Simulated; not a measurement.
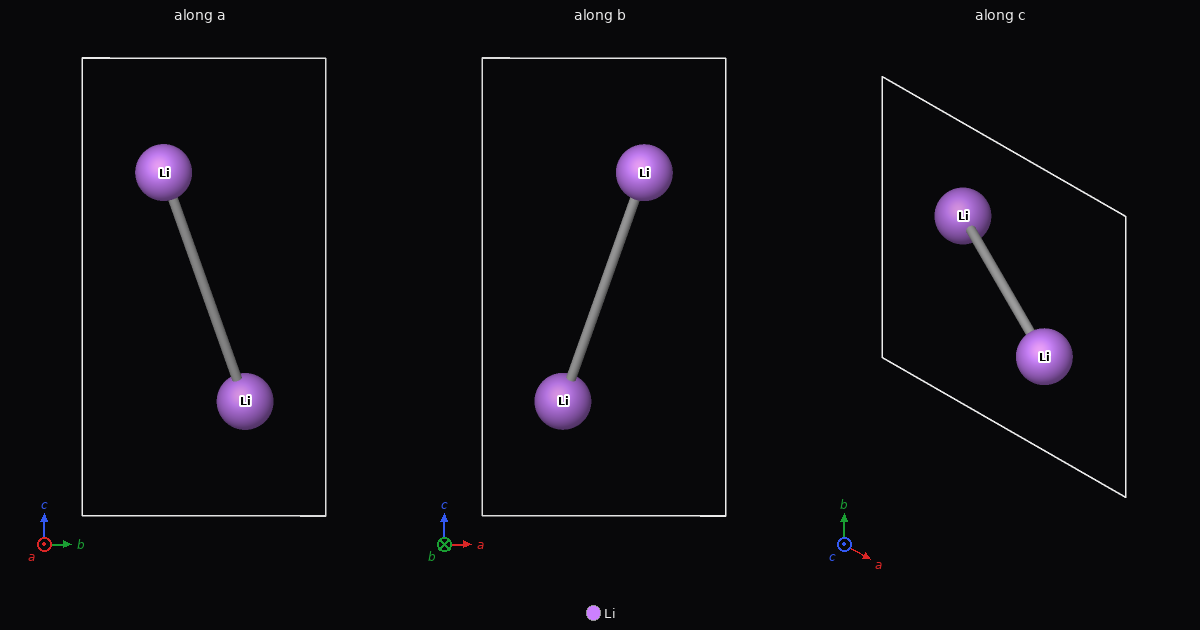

A ball-and-stick rendering, viewed along the a axis, along the b axis and along the c axis. The edges of the unit cell are marked.

Lattice parameters: a = 3.061 Å, b = 3.061 Å, c = 4.985 Å, α = 90.06°, β = 90.06°, γ = 119.87°. Put a along x and b in the xy plane.

**Set out the cell and atoms as a POSCAR file, with free fractional coordinates to two decimals.**

```
Li
1.0
     3.061    0.000    0.000
    -1.524    2.654    0.000
    -0.005   -0.009    4.985
Li
2
Direct
  0.33 0.67 0.25
  0.67 0.33 0.75
```

Provenance: a structure type filled with this element by a generator (whether the element takes this form wasn't checked). Earlier steps of the study may have refined or changed the cell and positions. The program was used for an electronic-structure calculation on it.

Timing: the run behind this (2 atoms in its input) took 16 s of wall time on one thread of Intel Xeon Platinum 8259CL (Skylake/Cascade Lake). The host was shared, and the program was a development build.
